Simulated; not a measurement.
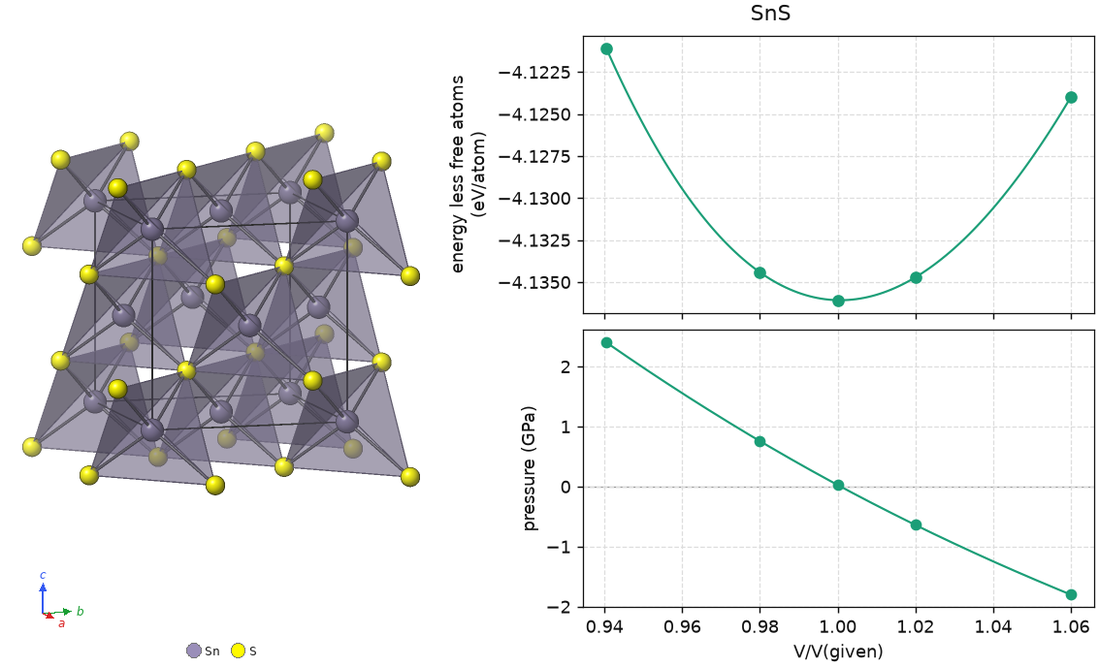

The picture above shows the energy less free atoms and pressure against V/V(given) for SnS, space group F-43m (No. 216) (cell built by us, not taken from a database). The conventional cell is drawn beside the plot.

Starting cell:
```yaml
crystal:
  lattice:
    - [0.00000, 3.26134, 3.26134]
    - [3.26134, 0.00000, 3.26134]
    - [3.26134, 3.26134, 0.00000]
  atoms:
    - { symbol: Sn, position: [0.00000, 0.00000, 0.00000] }
    - { symbol: S, position: [0.25000, 0.25000, 0.25000] }
```

Computed with an electronic-structure code: periodic Kohn-Sham DFT of a crystal at fixed atoms, scaled to the stated factor times the given cell; pressure positive in compression, energy less spherical unpolarised free atoms. Level: PBE.

method all-electron LAPW; relativity scalar; k mesh 10×10×10; occupations Fermi–Dirac; smearing width 0.08 eV; basis error target 0.5 (meV/atom); nucleus Gaussian.

V(given) is 34.69 Å³/atom.

### Give the fitted equation-of-state parameters.

A third-order Birch–Murnaghan fit gives V0 = 34.71 Å³/atom, B0 = 34.7 GPa and B′ = 3.7.

### Read off the course of the pressure.

It falls from 2.401 GPa at V/V(given) 0.941 to −1.800 GPa at 1.060, and changes sign near 1.001.

Note: small gap, it may come from the mesh.

Run times: 5 timed runs behind this (inputs of 2 atoms) took 21 to 26 s of wall time each (median 21 s), on one thread (processor not recorded). The program was a development build.
